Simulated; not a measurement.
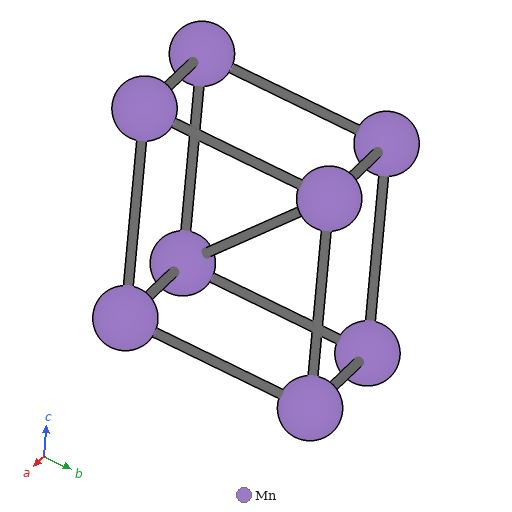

System: Mn, space group Im-3m (No. 229). The picture shows the cell.

Starting cell:
```
CELL_PARAMETERS angstrom
-1.39490 1.39490 1.39490
1.39490 -1.39490 1.39490
1.39490 1.39490 -1.39490
ATOMIC_POSITIONS crystal
Mn 0.00000 0.00000 0.00000
```

Input of one of the runs behind the figure:
```
crystal:
  lattice:
    - [-1.3948993225, 1.3948993225, 1.3948993225]
    - [1.3948993225, -1.3948993225, 1.3948993225]
    - [1.3948993225, 1.3948993225, -1.3948993225]
  atoms:
    - { symbol: Mn, position: [0.0, 0.0, 0.0] }
basis:
  ecutwfc: 600
  ecutrho_ratio: 5
kpoints:
  mp_grid: { grid: [20, 20, 20] }
hamiltonian:
  xc: r2scan
scf:
  occupations: { method: gaussian, width: 0.05 }
output:
  forces: true
  stress: true
  eigenvalues: true
```

Computed with an electronic-structure code: plane-wave density functional theory, PAW datasets, Gaussian smearing 0.05 eV: magnetic starts at the geometry given; energies counted from the first row's state on a like mesh; signs (u up, d down) over the magnetic atoms in order. Level: r2SCAN, collinear spin.

```tsv
setting	value
PAW set	soft_2
wave cutoff	600 eV
k mesh of first row	20×20×20
```

What does the calculation give for the energy relative to the first start of each magnetic start? The cases: ferromagnetic (signs u); no spin polarisation.

Among these starts the lowest is ferromagnetic (signs u); no spin polarisation is 101 meV/atom higher. The largest moment, in μB, is 1.108 for ferromagnetic (signs u) and 0.000 for no spin polarisation. The pressure, in GPa, is 0.00 for ferromagnetic (signs u) and −9.74 for no spin polarisation.

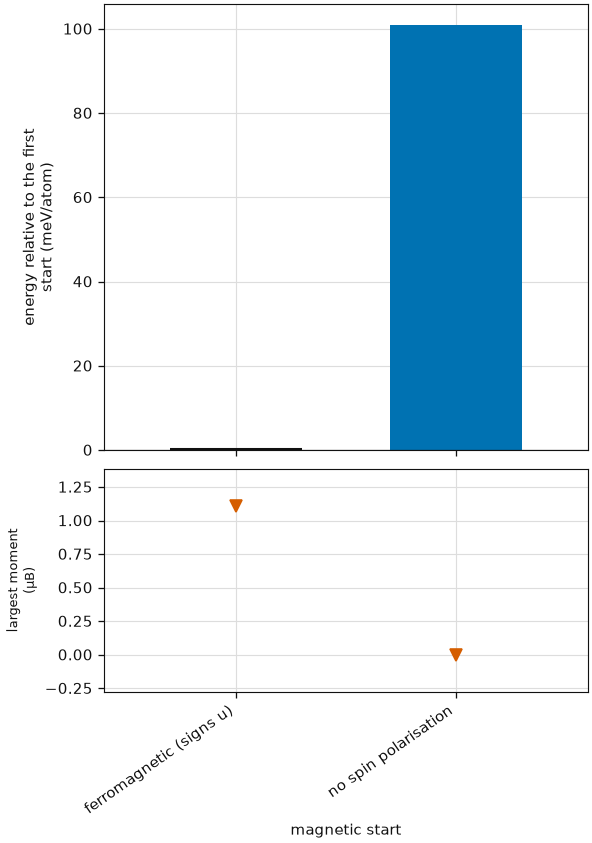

Timing: of two of the runs behind this (r2SCAN single point), the shorter took 3.1 s of wall time and the longer 73 s, on 2 threads (processor not recorded). The program was a development build.
